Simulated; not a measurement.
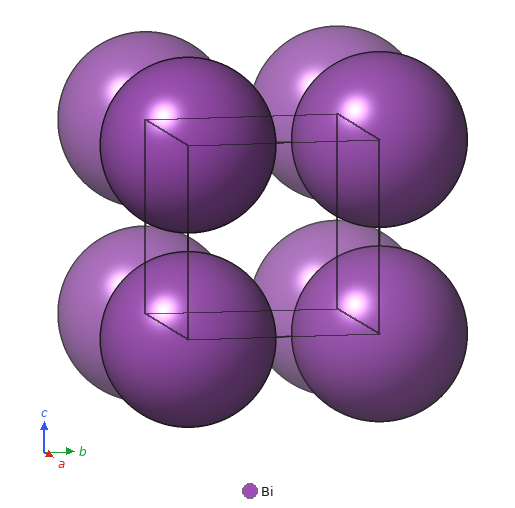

Space-filling representation of a periodic structure, projected slightly off an axis. The conventional unit cell is drawn as a box.

Bi, simple cubic (α-Po type), space group Pm-3m (No. 221), a = 3.275 Å, b = 3.275 Å, c = 3.275 Å, α = 90.00°, β = 90.00°, γ = 90.00°. The structure comes from a random cell made by a generator, so it need not be a real form of the element. Earlier steps of the study, as a rule a relaxation of our own, may have changed the cell and positions, so they can lie some per cent off the listed ones. An electronic-structure calculation with the program was run on it.

This one geometry was computed with an electronic-structure code (DFT, plane waves, PAW) at three levels of theory: PBE with spin-orbit coupling, r2SCAN and PBE.

Which level gives the highest pressure at this volume, and what does that say about its equilibrium volume?

Highest: PBE with spin-orbit coupling (1.2 GPa), which points to the largest equilibrium volume. Lowest, with the smallest volume: r2SCAN (-1.0 GPa). Levels within 0.5 GPa of each other can't be told apart.

How does the band gap change with the level of theory?

All levels give a metal.

Collect the results in a table.

| level | cutoff (eV) | k-mesh of the run's cell | gap (eV) | pressure (GPa) |
| --- | --- | --- | --- | --- |
| PBE with spin-orbit coupling | 420 | 16×16×16 | metal | 1.2 |
| r2SCAN | 500 | 16×16×16 | metal | -1.0 |
| PBE | 420 | 16×16×16 | metal | 0.0 |

Gaps are taken on the k-mesh, the band path or extra points of each run.

Wall-clock times: PBE single point, 12 s; r2SCAN single point, 26 s; PBE single point with spin-orbit coupling, 49 s. They ran on one thread of Intel Xeon at 2.7 GHz. Launch command: `dft run input.yaml --threads 1 --pin off --max-ram 2560MiB --backend cpu --events-out ev --progress --plain --runs-dir out`. The times give a sense of scale, and aren't a controlled comparison. The hosts were shared, so the times are rough. The program was a development build.
